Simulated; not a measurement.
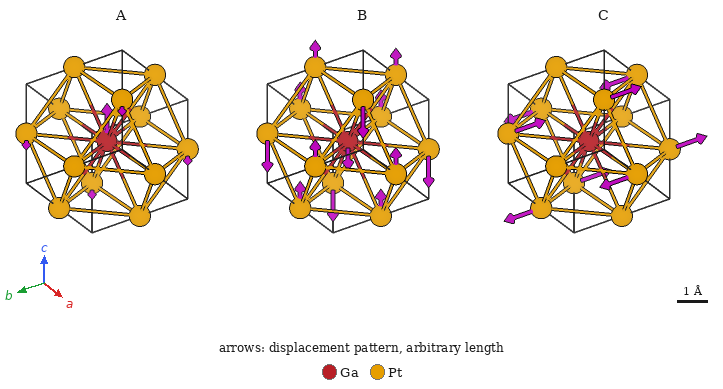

Modes of crystalline GaPt$_{3}$ (a generated structure), space group Pm-3m (No. 221), at the zone centre (one member of each degenerate set). The purple arrows are the displacements of the atoms (eigenvector over the root of the mass), of arbitrary overall length and sign. Style: ball-and-stick. Shown: the cell of the calculation, from a free direction.

Theory: DFT PBE, scalar-relativistic, plane waves, PAW.

The frequencies depend somewhat on the k-mesh and the smearing.

**Which are infrared-active and which Raman-active?**

A is T₁u, infrared-active by symmetry (104 cm⁻¹). B is T₁u, infrared-active by symmetry (183 cm⁻¹). C is T₂u, silent by symmetry (neither infrared- nor Raman-active) (85 cm⁻¹). The crystal has a centre of inversion, so no mode is both. In a metal the free carriers screen the infrared response.

Time and hardware: the PBE phonon run behind this took 71 min of wall time on one thread of Intel Xeon at 2.5 GHz (Skylake/Cascade Lake), with a peak memory of 1.9 GiB. The host was shared, so the time is rough. The program was a development build.
